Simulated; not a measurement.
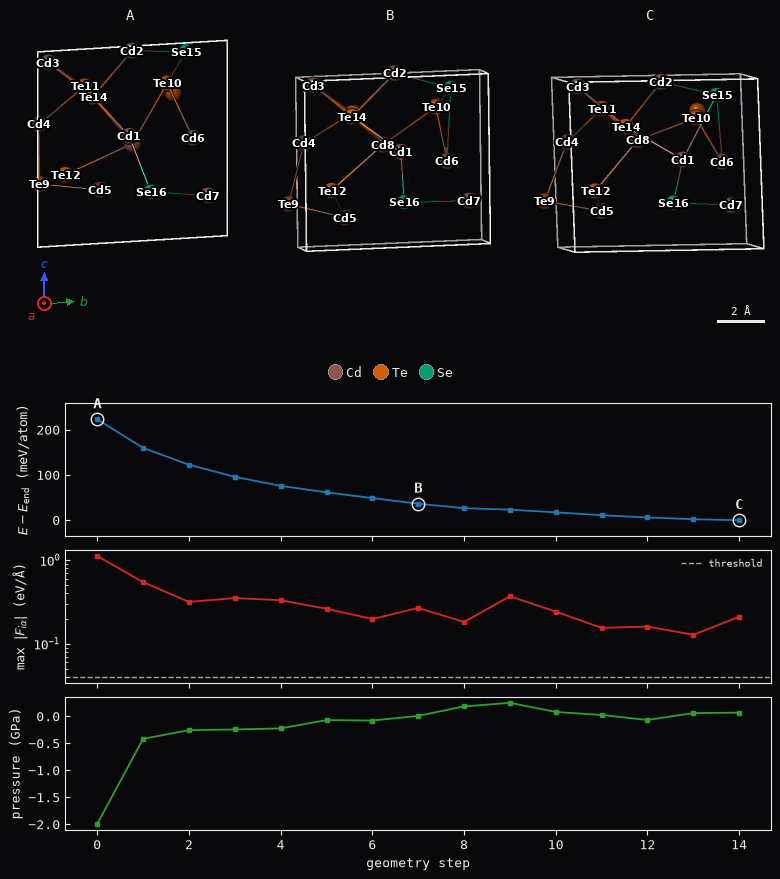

Frames of a relaxation of an amorphous cell of composition Cd4Te3Se (coarse preliminary run), marked on the history of the run. A ball-and-stick model of the cell of the calculation (origin shifted), seen along the a axis.

Case: the last frame of the dynamics.

The calculation used DFT PBEsol, scalar-relativistic, plane waves, PAW.

Input
```yaml
crystal:
  lattice:
    - [8.641499, 0.032463, 0.103747]
    - [0.032463, 8.24843, 0.255001]
    - [0.103747, 0.255001, 8.486287]
  atoms:
    - { symbol: Cd, position: [0.6262202317, 0.7098303599, 0.9914912152] }
    - { symbol: Cd, position: [0.5565854747, 0.7245363882, 0.4264465497] }
    - { symbol: Cd, position: [0.2188174504, 0.2825759225, 0.3930109122] }
    - { symbol: Cd, position: [0.8936830883, 0.2352064145, 0.07899744] }
    - { symbol: Cd, position: [0.8403832294, 0.5559840077, 0.7239963498] }
    - { symbol: Cd, position: [0.2585054661, 0.0456072375, 0.9618145178] }
    - { symbol: Cd, position: [0.4708451238, 0.1255364948, 0.6619611053] }
    - { symbol: Cd, position: [0.2253508785, 0.7270364196, 0.95096444] }
    - { symbol: Te, position: [0.7752201493, 0.2367712227, 0.773377216] }
    - { symbol: Te, position: [0.0709702248, 0.9098807789, 0.2494276015] }
    - { symbol: Te, position: [0.9993885316, 0.4737486015, 0.2599776766] }
    - { symbol: Te, position: [0.2721849925, 0.3730891115, 0.8130457701] }
    - { symbol: Te, position: [0.7326151539, 0.9412653272, 0.1973141193] }
    - { symbol: Te, position: [0.4517057079, 0.5177928653, 0.2040356423] }
    - { symbol: Se, position: [0.3585324707, 0.0086436852, 0.4058655248] }
    - { symbol: Se, position: [0.6949590475, 0.8236703148, 0.6985950913] }
  symmetry: { detect: false }
basis:
  ecutwfc: 420
kpoints:
  mp_grid: { grid: [2, 2, 2], shift: [0.5, 0.5, 0.5] }
hamiltonian:
  xc: pbesol
scf:
  occupations: { method: gaussian, width: 0.1 }
  lower_state_search: "off"
output:
  forces: true
  stress: true
  eigenvalues: true
relax:
  adjacent_minimum: "off"
  f_tol: 0.04
  max_steps: 70
  cell: { stress_tol: 0.3 }
```

Launched with:
```bash
dft run input.yaml --threads 2 --pin off --max-ram 5120MiB --backend cpu --events-out ev --progress --plain --runs-dir out
```

Q: Describe the path.

A: The run was cut off at its time limit before the relaxation converged, so the last structure is only a point on the way. The largest move relative to the cell is that of Cd8, 1.45 Å roughly along [−1 −2 3]. Largest moves by element: Cd 1.45 Å, Se 0.83 Å, Te 0.71 Å. The drawn cell changes as follows: a 8.642 → 8.762 Å (+1.4 %), b 8.252 → 8.247 Å (−0.1 %), c 8.491 → 7.387 Å (−13.0 %), α 86.5° → 91.0°, β 88.6° → 91.7°, γ 89.5° → 79.8°; the volume changes by −13.1 %. Among the contacts that change: Cd4–Te14 4.595 → 2.841 Å, Cd1–Se15 4.938 → 3.349 Å, Cd6–Cd8 2.654 → 3.992 Å, Cd5–Te11 4.233 → 2.985 Å. New near contacts form: Cd3–Te12 (3.73 → 2.90 Å), Cd4–Te14 (4.60 → 2.84 Å), Cd5–Te11 (4.23 → 2.98 Å), Cd5–Te12 (4.08 → 2.89 Å). Bond angles that change, for instance: Cd1–Se16–Cd5 76.3° → 121.6°, Cd4–Te9–Cd7 130.7° → 91.5°, Te14–Cd1–Se16 151.3° → 113.1°. Over 14 geometry steps the energy falls by 223 meV per atom. Largest force component: 1.1 eV/Å at the start, 0.21 eV/Å at the end. The pressure goes from −1.99 to 0.07 GPa. Cost: 8.7 min on 2 threads of Arm Neoverse V2 (shared host), peak memory 1.4 GiB. From step 0 to 7: Cd5 moves most (1.11 Å), volume −16.3 %, energy −187 meV per atom. From step 7 to 14: Cd4 moves most (0.84 Å), volume +3.8 %, energy −36.5 meV per atom.

Limits of the set-up: the periodic images lie only 8.3 Å apart, so the values are limited by the cell's size.
